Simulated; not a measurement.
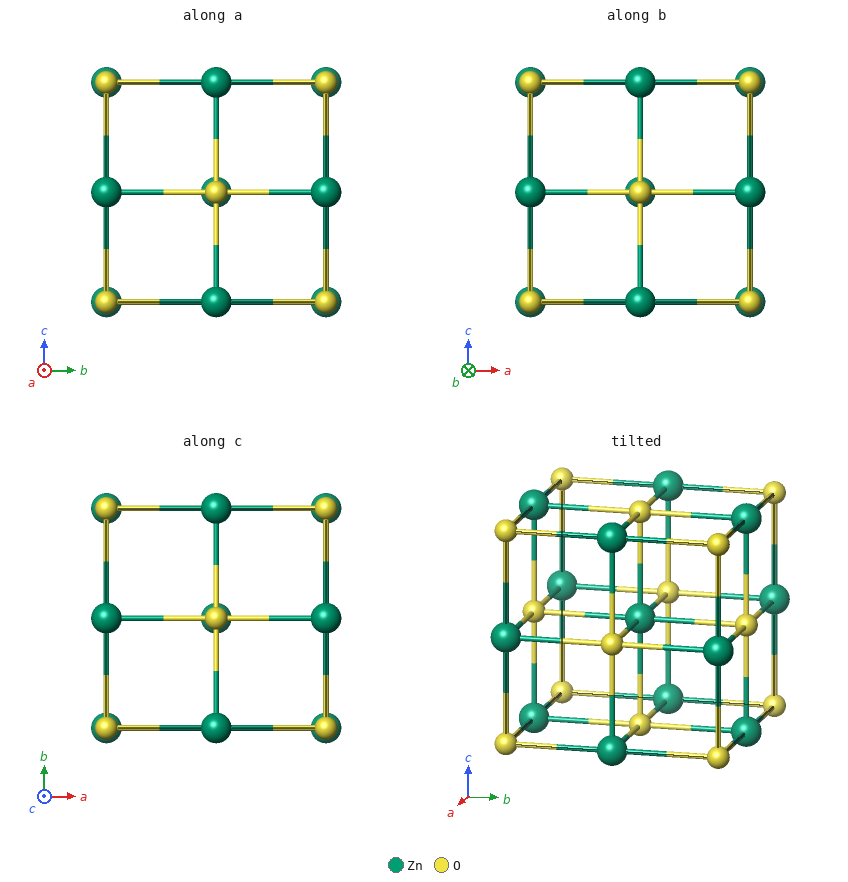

This ball-and-stick model is shown along the a axis, along the b axis, along the c axis and slightly off an axis. Thin lines show the conventional unit cell, with boundary atoms drawn in all their periodic places.

Lattice parameters: a = 4.3298 Å, b = 4.3298 Å, c = 4.3298 Å, α = 90.000°, β = 90.000°, γ = 90.000°.

**Put the structure into a CIF with its space group and independent sites.**

```cif
data_structure
_symmetry_space_group_name_H-M 'F m -3 m'
_symmetry_Int_Tables_number 225
_cell_length_a 4.3298
_cell_length_b 4.3298
_cell_length_c 4.3298
_cell_angle_alpha 90.000
_cell_angle_beta 90.000
_cell_angle_gamma 90.000
_cell_volume 81.17
loop_
_atom_site_label
_atom_site_type_symbol
_atom_site_symmetry_multiplicity
_atom_site_Wyckoff_symbol
_atom_site_fract_x
_atom_site_fract_y
_atom_site_fract_z
_atom_site_occupancy
Zn1 Zn 4 b 0.5000 0.0000 0.0000 1
O1 O 4 a 0.0000 0.0000 0.0000 1
```

Source of the structure: a structure based on an entry of the Crystallography Open Database. The structure drawn was relaxed with DFT PBE, scalar-relativistic, plane waves, PAW.

Time and hardware: the PBE cell relaxation behind this (2 atoms in its input) needed 11 s of wall time on one thread of Intel Xeon at 2.5 GHz (Skylake/Cascade Lake), with a peak memory of 0.34 GiB. The host was shared, and the program was a development build.
